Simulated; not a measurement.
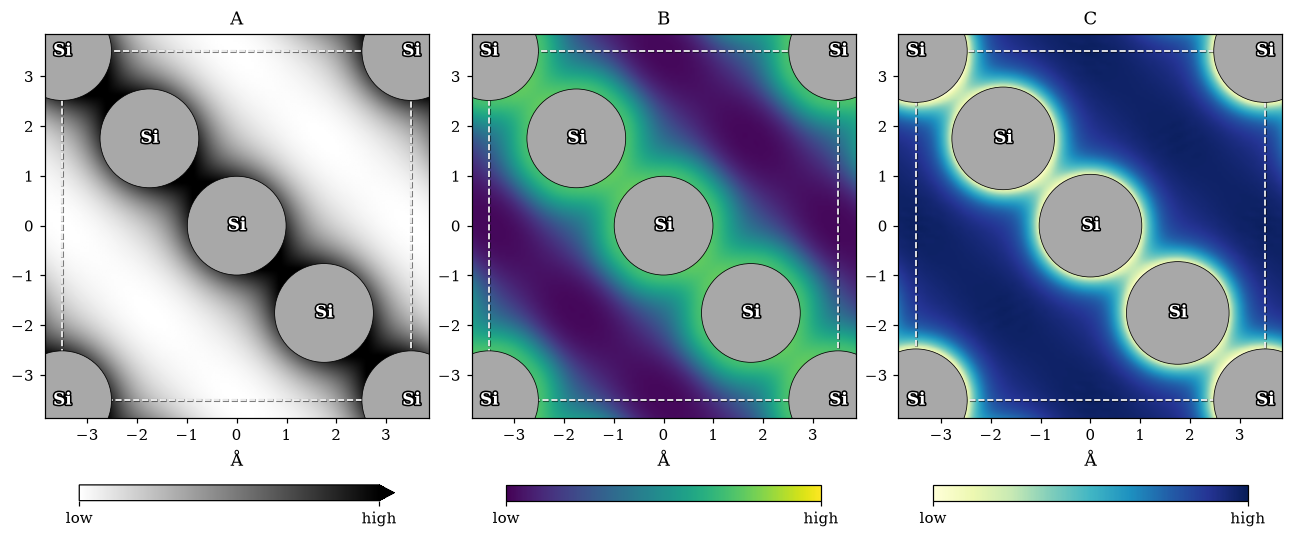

Si: 3 fields on the (001) plane of the conventional cell, with unlabelled colour scales. Grey discs cover the atomic cores.

Space group Fd-3m (the run itself found I41/amd); a structure generated by program, which may or may not match a known phase.

The calculation used an electronic-structure code, DFT PBE, scalar-relativistic, plane waves, PAW.

```cif
data_structure
_symmetry_space_group_name_H-M 'P 1'
_symmetry_Int_Tables_number 1
_cell_length_a 7.0115
_cell_length_b 7.0115
_cell_length_c 7.0199
_cell_angle_alpha 90.000
_cell_angle_beta 90.000
_cell_angle_gamma 90.000
_cell_volume 345.11
loop_
_atom_site_label
_atom_site_type_symbol
_atom_site_fract_x
_atom_site_fract_y
_atom_site_fract_z
_atom_site_occupancy
Si1 Si 0.62500 0.37500 0.37500 1
Si2 Si 0.12500 0.37500 0.87500 1
Si3 Si 0.12500 0.87500 0.37500 1
Si4 Si 0.62500 0.87500 0.87500 1
Si5 Si 0.87500 0.37500 0.12500 1
Si6 Si 0.37500 0.37500 0.62500 1
Si7 Si 0.37500 0.87500 0.12500 1
Si8 Si 0.87500 0.87500 0.62500 1
Si9 Si 0.87500 0.12500 0.37500 1
Si10 Si 0.37500 0.12500 0.87500 1
Si11 Si 0.37500 0.62500 0.37500 1
Si12 Si 0.87500 0.62500 0.87500 1
Si13 Si 0.62500 0.12500 0.12500 1
Si14 Si 0.12500 0.12500 0.62500 1
Si15 Si 0.12500 0.62500 0.12500 1
Si16 Si 0.62500 0.62500 0.62500 1
```

Which field does each panel show? The fields are: electron localisation function, electrostatic potential energy of an electron and valence pseudo-density.

Panel A: valence pseudo-density. Panel B: electron localisation function. Panel C: electrostatic potential energy of an electron (low next to the atoms, rising into the space between them). From the grid: Si–Si (2.48 Å): the density is about 0.41 e/Å³ at the midpoint; the ELF peaks at about 0.75 between the atoms.

Cost: the PBE single point behind this (4 atoms in its input) took 82 s (wall time) on one thread of Arm Neoverse V1, with a peak memory of 0.65 GiB. The command was `dft run input.yaml --threads 1 --pin off --max-ram 2560MiB --backend cpu --events-out ev --progress --plain --runs-dir out`. The host was shared, and the program was a development build.
